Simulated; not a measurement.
Phonon calculation, with input and output: Al2GaN3 (part 1 of 2)

Al2GaN3 (12 atoms in the cell), computed with DFT PBE, scalar-relativistic, plane waves, PAW, no spin polarisation.

The structure was made by a generator, so it may or may not be a known phase.

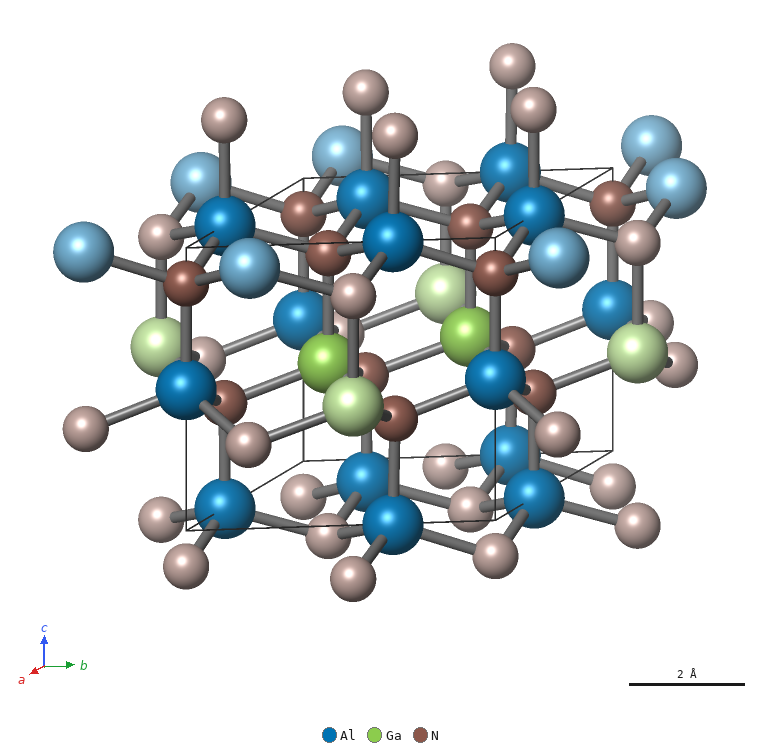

Figure 1. The structure (ball-and-stick view of the cell of the calculation, seen slightly off an axis; neighbours outside the cell are drawn fainter). An atom can appear more than once, as a periodic image.

Results in brief

```csv
quantity,value
outcome,converged
space group (tolerance 0.01 Å),P31m (157)
electrons treated,68
free energy,−12032.7866 eV
Fermi energy,7.705 eV
gap on the k-point mesh,3.20 eV
"ε∞ (xx, yy, zz)","4.90, 4.90, 5.09"
Born charges (mean of the diagonal),"N7, N8, N9 (−2.64 e); Ga5, Ga6 (2.62 e); Al1, Al2, Al3 (2.61 e); N10 (−2.58 e); N11, N12 (−2.56 e); Al4 (2.56 e)"
hardware,"4 threads of Arm Neoverse V2, 24 GiB of memory available, shared host"
wall time,13 min (CPU time 49 min)
peak memory,3 GiB
```

Input
```yaml
crystal:
  lattice:
    - [5.4684966423, 0.0, 0.0]
    - [-2.7342483211, 4.7358570127, 0.0]
    - [0.0, 0.0, 5.1037066491]
  atoms:
    - { symbol: Al, position: [0.6688037239, 0.0, 0.9972592712] }
    - { symbol: Al, position: [0.3311962761, 0.3311962761, 0.9972592712] }
    - { symbol: Al, position: [0.0, 0.6688037239, 0.9972592712] }
    - { symbol: Al, position: [0.0, 0.0, 0.4986446753] }
    - { symbol: Ga, position: [0.6666666667, 0.3333333333, 0.4985577224] }
    - { symbol: Ga, position: [0.3333333333, 0.6666666667, 0.4985577224] }
    - { symbol: "N", position: [0.6755295031, 0.0, 0.3715340327] }
    - { symbol: "N", position: [0.3244704969, 0.3244704969, 0.3715340327] }
    - { symbol: "N", position: [0.0, 0.6755295031, 0.3715340327] }
    - { symbol: "N", position: [0.0, 0.0, 0.8738132129] }
    - { symbol: "N", position: [0.6666666667, 0.3333333333, 0.8870228777] }
    - { symbol: "N", position: [0.3333333333, 0.6666666667, 0.8870228777] }
basis:
  ecutwfc: 420
kpoints:
  mp_grid: { grid: [6, 6, 6] }
hamiltonian:
  xc: pbe
scf:
  occupations: { method: fixed }
output:
  eigenvalues: true
phonons:
  method: dfpt
  dielectric: true
  rigid_motions: translations
  qmesh: [2, 2, 1]
  temperatures: { t_max: 1000, t_step: 100 }
  qpath:
    path:
      - [[0.0, 0.0, 0.0], [0.5, 0.0, 0.0], [0.33333333, 0.33333333, 0.0], [0.0, 0.0, 0.0], [0.0, 0.0, 0.5], [0.5, 0.0, 0.5], [0.33333333, 0.33333333, 0.5], [0.0, 0.0, 0.5]]
      - [[0.5, 0.0, 0.5], [0.5, 0.0, 0.0]]
      - [[0.33333333, 0.33333333, 0.5], [0.33333333, 0.33333333, 0.0], [0.33333333, 0.33333333, -0.5]]
    npoints: 8
```

Run as:
```bash
dft run input.yaml --threads 4 --pin off --max-ram 8192MiB --backend cpu --events-out ev --progress --plain --runs-dir out
```

The program's output
```
Warning: phonons: the dynamical matrix that this run interpolates holds no multipole term above the dipole-dipole one, and a site of this crystal is no centre of inversion, so its interpolated transverse optical and acoustic branches and sound speeds can stay off near Gamma, and the density of states and the thermodynamics with them. What a run solves at a wave vector of phonons.qpoints, Gamma apart, where the deck admits one, is free of this, and under fd what a larger phonons.supercell samples
Engine: dft, aarch64-unknown-linux-gnu
Pseudopotentials: kind: paw
Pseudopotential: Al, paw, valence charge 3, recommended cutoff 420 eV (normal), Al.paw
Pseudopotential: Ga, paw, valence charge 13, recommended cutoff 420 eV (normal), Ga.paw
Pseudopotential: N, paw, valence charge 5, recommended cutoff 420 eV (normal), N.paw
Functional definition: PBE
  parameter kappa = 0.804
  parameter beta = 0.06672455060314922
  exchange = pbe_x(kappa = kappa, mu = beta*pi^2/3)
  correlation = pbe_c(beta = beta)
Crystal: 12 atoms, lattice volume = 132.176 Å³
Basis set: ecut = 420 eV, 2579 PW (Γ), exchange–correlation on 80×80×72 points (8 copies of the dense FFT grid, shifted against one another)
Bands: 46, of which v1, the nominal top of the filled ones, is band 34 counted from 1 (33 counted from 0)
Symmetry: 6 space group operations
k-points: 112 of 216 (irreducible under 1 space group operation, time reversal used)
Non-local potential: Al, projectors of the file, l = 0: 2, l = 1: 2, l = 2: 1
Non-local potential: Ga, projectors of the file, l = 0: 2, l = 1: 2, l = 2: 3, l = 3: 1
Non-local potential: N, projectors of the file, l = 0: 2, l = 1: 2, l = 2: 1
PAW form: soft (Blöchl's): semilocal exchange-correlation on the pseudo side does not see the compensation charge
PAW one-centre angular grid: Al, 110 points (default); XC on 64 Gauss nodes
PAW one-centre angular grid: Ga, 590 points (default); XC on 64 Gauss nodes
PAW one-centre angular grid: N, 110 points (default); XC on 64 Gauss nodes
Initial density: superposition of atomic densities (neutral atoms: chi_scale 0, normalization atom), corrected by the library's trained network
Initial wavefunctions: pseudopotential atomic-orbital guess
Functional: x = pbe(κ = 0.804, μ = 0.2195149727645171), c = pbe(β = 0.06672455060314922)
SCF iter   1: F=—  HF=-12032.786996 eV  |F-HF|=—  |Δ(HF+E_count)|=         —  Δρ=1.45e-3  dr2=5.01e-3  ethr=1.77e-3  ⟨swp⟩=4.7  Hψ=18216  notcnv=0  defer=1025
preconditioner: auto → Resta (q_TF=auto, 2.442 Å⁻¹)  ε∞=4.2  [insulator: Δε(μ)=3.185 eV  Ē_g=14.953 eV  n_scr=26 (ndim 8)  ℏωp=26.6 eV  f_vac=0.000  ε∞_Penn≈4.2]
SCF iter   2: F=—  HF=-12032.786653 eV  |F-HF|=—  |Δ(HF+E_count)|=   3.43e-4  Δρ=7.86e-4  dr2=1.20e-3  ethr=7.37e-6  ⟨swp⟩=2.0  Hψ=9913  notcnv=0  defer=1118
SCF iter   3: F=—  HF=-12032.786612 eV  |F-HF|=—  |Δ(HF+E_count)|=   4.10e-5  Δρ=3.05e-4  dr2=3.05e-4  ethr=1.76e-6  ⟨swp⟩=2.2  Hψ=6869  notcnv=0  defer=1118
SCF iter   4: F=—  HF=-12032.786553 eV  |F-HF|=—  |Δ(HF+E_count)|=   5.92e-5  Δρ=8.85e-5  dr2=1.38e-5  ethr=4.49e-7  ⟨swp⟩=2.4  Hψ=7845  notcnv=0  defer=1111
SCF iter   5: F=—  HF=-12032.786552 eV  |F-HF|=—  |Δ(HF+E_count)|=   9.43e-7  Δρ=5.02e-5  dr2=2.35e-6  ethr=2.03e-8  ⟨swp⟩=2.0  Hψ=8221  notcnv=0  defer=807
SCF iter   6: F=—  HF=-12032.786552 eV  |F-HF|=—  |Δ(HF+E_count)|=   6.69e-9  Δρ=1.63e-5  dr2=2.85e-7  ethr=3.46e-9  ⟨swp⟩=2.0  Hψ=8313  notcnv=0  defer=702
SCF iter   7: F=—  HF=-12032.786552 eV  |F-HF|=—  |Δ(HF+E_count)|=   7.50e-8  Δρ=5.52e-6  dr2=2.97e-8  ethr=4.19e-10  ⟨swp⟩=2.0  Hψ=8081  notcnv=0  defer=702
SCF iter   8: F=—  HF=-12032.786552 eV  |F-HF|=—  |Δ(HF+E_count)|=   2.12e-8  Δρ=1.98e-6  dr2=4.80e-9  ethr=4.36e-11  ⟨swp⟩=2.0  Hψ=8284  notcnv=0  defer=702
SCF iter   9: F=—  HF=-12032.786552 eV  |F-HF|=—  |Δ(HF+E_count)|=  8.55e-11  Δρ=6.50e-7  dr2=4.10e-10  ethr=7.07e-12  ⟨swp⟩=2.0  Hψ=7730  notcnv=0  defer=702
SCF iter  10: F=—  HF=-12032.786552 eV  |F-HF|=—  |Δ(HF+E_count)|=  2.42e-10  Δρ=2.79e-7  dr2=1.00e-10  ethr=1.00e-12  ⟨swp⟩=15.6  Hψ=32547  notcnv=0
SCF iter  11: F=-12032.786552 eV  HF=-12032.786552 eV  |F-HF|=1.09e-11  |Δ(HF+E_count)|=  2.18e-11  Δρ=1.13e-7  dr2=1.48e-11  ethr=1.00e-12  ⟨swp⟩=5.0  Hψ=20783  notcnv=0
SCF 1 converged in 11 iterations: F = -12032.786552 eV  dr2 = 1.48e-11
  greatest PAW one-centre occupation: 0.995 electrons in one spin orbital (limit 2), on the Ga atom at site 5 (counted from 0), in its partial waves of l = 2
DFPT response loops at Γ: preconditioner auto → Resta (q_TF=auto, 2.442 Å⁻¹)  ε∞=4.3 (no band partly filled); β = 1.00, the filter's whole step (`scf.mixing.beta` (0.50) is not read by the response loops at its default; to damp them type it under 1.00, their step now; it binds the ground state too); Broyden in place of MSR1
── the response to a field inside a basis, on 6×6×6 k-points: an SCF that follows is theirs, and a resumed run solves both again ──
Bands: 35, of which v1, the nominal top of the filled ones, is band 34 counted from 1 (33 counted from 0)
k-points: 63 of 216 (irreducible under 2 space group operations, time reversal used)
Initial density: handed on by an earlier stage of this run
Initial wavefunctions: pseudopotential atomic-orbital guess (no wavefunctions were taken with the density)
Eigensolver: Dense (63 Hₖ)
SCF iter   1: F=—  HF=-12032.524992 eV  |F-HF|=—  |Δ(HF+E_count)|=         —  Δρ=5.41e-4  dr2=1.12e-4  ethr=1.00e-1
preconditioner: auto → Resta (q_TF=auto, 2.442 Å⁻¹)  ε∞=5.6  [insulator: Δε(μ)=3.533 eV  Ē_g=12.480 eV  n_scr=26 (ndim 8)  ℏωp=26.6 eV  f_vac=0.000  ε∞_Penn≈5.6]
SCF iter   2: F=—  HF=-12032.525034 eV  |F-HF|=—  |Δ(HF+E_count)|=   4.23e-5  Δρ=2.77e-4  dr2=2.74e-5  ethr=1.64e-7
SCF iter   3: F=—  HF=-12032.525063 eV  |F-HF|=—  |Δ(HF+E_count)|=   2.88e-5  Δρ=1.09e-4  dr2=5.94e-6  ethr=4.04e-8
SCF iter   4: F=—  HF=-12032.525068 eV  |F-HF|=—  |Δ(HF+E_count)|=   5.13e-6  Δρ=1.85e-5  dr2=3.39e-7  ethr=8.73e-9
SCF iter   5: F=-12032.525068 eV  HF=-12032.525068 eV  |F-HF|=9.63e-9  |Δ(HF+E_count)|=   2.52e-7  Δρ=7.30e-6  dr2=8.07e-8  ethr=4.98e-10
SCF 1 converged in 5 iterations: F = -12032.525068 eV  dr2 = 8.07e-8
DFPT response loops at Γ: preconditioner auto → none (the input reference at scf.mixing.eps_inf says where Resta's filter doesn't serve); β = 0.50; Broyden in place of MSR1
NSCF: frozen V_eff on 34 k-points
NSCF: frozen V_eff on 224 k-points
DFPT response loops at q = (0, -0.5, 0) (fractional): preconditioner auto → Resta (q_TF=auto, 2.442 Å⁻¹)  ε∞=4.3 (no band partly filled); β = 1.00, the filter's whole step (`scf.mixing.beta` (0.50) is not read by the response loops at its default; to damp them type it under 1.00, their step now; it binds the ground state too); Broyden in place of MSR1
SCF converged after 11 iterations
Free energy (F): -12032.786552 eV
Harris-Foulkes:  -12032.786552 eV  (|F-HF|=1.09e-11)
Internal energy: -12032.786552 eV  (E = F + TS)
E sigma→0 (E₀):  -12032.786552 eV
Fermi energy:    7.705464 eV
--- Per-component energies (eV) ---
  E_band       = 11.135274
  E_kinetic    = 1126.524069
  E_local      = -5764.007784  (includes V_loc(G=0)·N_el)
  E_nonlocal   = 1169.841765
  E_hartree    = 2572.364951
  E_xc         = -663.216688
  E_vxc        = -697.903220  (∫ρ·V_xc dr)
  E_paw        = -6621.163497  (= ΣΔE_a)
  E_vpaw       = -968.049867  (= ΣTr[D̂ρ^β])
  E_aug_tail   = 0.000509  (compensation charges beyond the density's cutoff)
  E_ewald      = -3853.129877
  E_smearing   = -0.000000  (= −TS)
  E_closure    = 0.000000  (closes the sum)
  Σ components = -12032.786552   (vs F -12032.786552, Δ=0.00e0)
--- Band table (eV; the first three rows and the last of 112) ---
  k-point 0: bands = ["-7.5255", "-6.3150", "-6.3150", "-6.2720", "-5.8741", "-5.2533", "-5.2533", "-5.1328", "-5.1324", "-5.1324", "-5.1023", "-5.1023", "-4.2999", "-4.2389", "-3.8014", "-3.8014", "1.5123", "2.9343", "2.9343", "2.9695", "3.3822", "3.8849", "3.8849", "5.1209", "5.1775", "5.2054", "5.2054", "5.3863", "5.3863", "6.8368", "6.8368", "7.7051", "7.7051", "7.7055", "10.9055", "12.8345", "12.8345", "13.4236", "15.8228", "16.0576", "16.0576", "16.7259", "16.7259", "17.2374", "17.6852", "18.2791"]
  k-point 1: bands = ["-7.4355", "-6.3131", "-6.3131", "-6.3069", "-5.8444", "-5.2538", "-5.2538", "-5.1735", "-5.1332", "-5.1332", "-5.1031", "-5.1031", "-4.3691", "-4.3269", "-3.7918", "-3.7918", "1.8769", "2.6396", "3.0492", "3.0492", "3.0923", "3.5541", "3.5541", "5.0648", "5.0648", "5.6244", "5.6381", "5.7338", "5.7338", "6.8784", "6.8784", "7.0799", "7.6614", "7.6614", "11.4272", "13.2028", "13.2028", "13.4873", "15.5622", "15.9899", "15.9899", "16.2736", "16.2736", "16.5453", "17.4455", "17.8907"]
  k-point 2: bands = ["-7.1925", "-6.4451", "-6.3093", "-6.3093", "-5.7810", "-5.2808", "-5.2549", "-5.2549", "-5.1346", "-5.1346", "-5.1046", "-5.1046", "-4.5718", "-4.3852", "-3.7723", "-3.7723", "2.1879", "2.4416", "3.0843", "3.1184", "3.1184", "3.3936", "3.3936", "4.5294", "4.5294", "5.7438", "6.3816", "6.3816", "6.4298", "6.5161", "6.9784", "6.9784", "7.5576", "7.5576", "12.3401", "13.5827", "14.0839", "14.0839", "14.8636", "15.4791", "15.4791", "15.4801", "15.7461", "15.7461", "17.1556", "17.4202"]
  k-point 111: bands = ["-6.6009", "-6.4733", "-6.3379", "-6.0500", "-5.9724", "-5.5375", "-5.2214", "-5.1779", "-5.1419", "-5.1113", "-5.0783", "-4.9790", "-4.7525", "-4.6310", "-4.4637", "-4.0110", "1.6261", "2.2366", "2.9098", "3.5258", "3.6402", "3.6529", "5.7825", "5.8019", "5.9489", "6.0245", "6.0857", "6.1391", "6.2645", "6.3044", "6.3446", "6.3663", "6.5003", "6.5397", "12.4839", "12.8914", "13.7105", "13.9911", "14.2065", "14.2374", "15.4981", "15.8355", "16.5913", "16.7197", "16.7230", "17.1879"]
```
